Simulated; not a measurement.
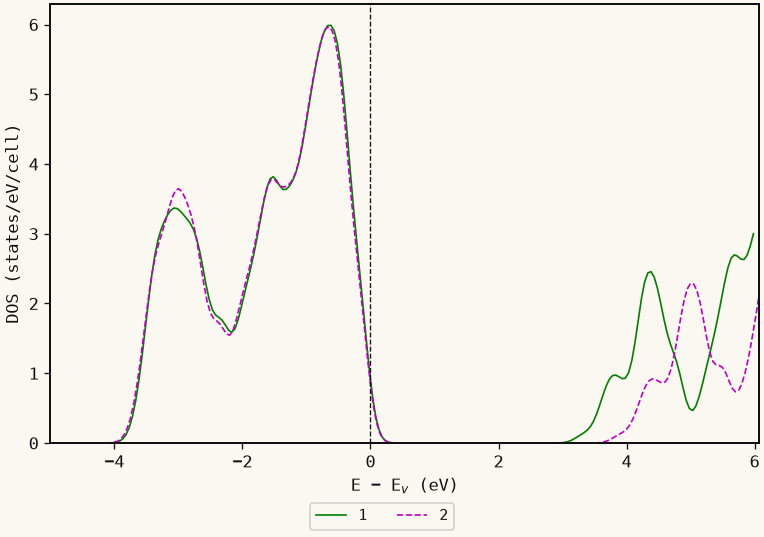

Total densities of states of MgI2, space group R-3m (No. 166), 3 atoms in the cell, CdCl2 (3R octahedral) bulk type, hydrostatic strain +0.3%, by two methods on the same cell. The curves are built from the levels of the k mesh with Gaussians 0.3 eV wide, which also blur the band edges. Each is counted from its own valence-band top.

**Which curve is which? The methods: PBE, r2SCAN.**

1 is PBE; 2 is r2SCAN. PBE gives a gap of 3.27 eV and r2SCAN gives a gap of 3.85 eV.

Settings. PBE: DFT, PBE, plane waves, PAW, no spin polarisation, 8×8×8 k mesh, 420 eV cutoff. r2SCAN: DFT, r2SCAN, plane waves, PAW, no spin polarisation, 8×8×8 k mesh, 500 eV cutoff.

Spin-orbit coupling is left out, which matters for I.

Wall time of the runs with 3 atoms in the input: PBE single point, 9.1 s; r2SCAN single point, 17 s. They ran on 4 threads (processor not recorded). Each time covers all that its run computed. The program was a development build.
